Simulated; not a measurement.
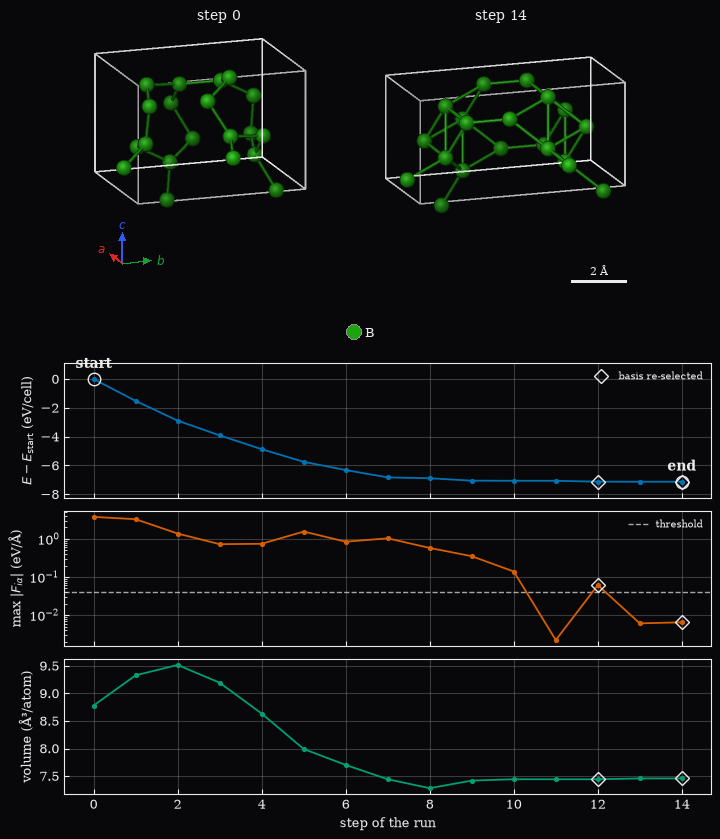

First and last geometry of a relaxation of solid B (a generated structure, set up in Amm2) (coarse preliminary run), with the history of the run. A ball-and-stick model of the conventional cell (2 times the calculation's cell), seen from a free direction. Lengths and directions refer to the drawn axes.

Method: DFT PBE, scalar-relativistic, plane waves, PAW.

Input file:
```yaml
crystal:
  lattice:
    - [4.83136136, 0.0, 0.0]
    - [0.0, 3.24396952, 2.24075166]
    - [0.0, -3.24396952, 2.24075166]
  atoms:
    - { symbol: B, position: [0.21897726, 0.51023861, 0.01683373] }
    - { symbol: B, position: [0.78102274, 0.01683373, 0.51023861] }
    - { symbol: B, position: [0.21897726, 0.01683373, 0.51023861] }
    - { symbol: B, position: [0.78102274, 0.51023861, 0.01683373] }
    - { symbol: B, position: [0.0, 0.83828013, 0.18568576] }
    - { symbol: B, position: [0.0, 0.18568576, 0.83828013] }
    - { symbol: B, position: [0.5, 0.20636464, 0.45410223] }
    - { symbol: B, position: [0.5, 0.45410223, 0.20636464] }
basis:
  ecutwfc: 420
kpoints:
  mp_grid: { grid: [4, 6, 6] }
hamiltonian:
  xc: pbe
scf:
  occupations: { method: gaussian, width: 0.1 }
  lower_state_search: "off"
output:
  forces: true
  stress: true
  eigenvalues: true
relax:
  adjacent_minimum: "off"
  f_tol: 0.04
  max_steps: 70
  cell: { stress_tol: 0.4 }
```

Run as
```bash
dft run input.yaml --threads 1 --pin off --max-ram 2560MiB --backend cpu --events-out ev --progress --plain --runs-dir out
```

**Read the history and describe the run.**

It converged. After 12 accepted moves (14 points after the start) the energy has fallen by 7.127 eV per cell of the calculation. Largest force component: 3.8 eV/Å at the start, 0.0065 eV/Å at the end. Pressure: 21.38 GPa at the start and 0.07 GPa at the end. At 2 points the geometry stayed and the basis and grid were re-selected for the new cell (energy shift of 62.6 meV per cell of the calculation at most each time). The largest moves relative to the cell, 0.57 Å, are those of B5 and B6. B6 goes along [0 −2 −1]. Cell: a 4.831 → 3.841 Å (−20.5 %), b 6.488 → 7.944 Å (+22.4 %), c 4.482 → 3.910 Å (−12.8 %). Volume −15.1 %. Some distances before and after: B1–B4 2.715 → 1.921 Å, B1–B7 2.514 → 1.789 Å, B5–B6 2.254 → 1.671 Å, B1–B3 2.241 → 1.955 Å. New near contacts form: B1–B7 (2.51 → 1.79 Å), B2–B8 (2.51 → 1.79 Å), B3–B8 (2.51 → 1.79 Å), B4–B7 (2.51 → 1.79 Å). Among the angles between lasting bonds that change: B1–B8–B4 115.8° → 64.9°, B1–B6–B2 144.4° → 100.0°, B1–B4–B8 147.9° → 122.5°. The space group (tolerance 0.01 Å) goes from Amm2 (No. 38) to Fmmm (No. 69). The run took 99 s on 1 thread of Arm Neoverse V1, with other jobs on the host, peak memory 0.35 GiB.
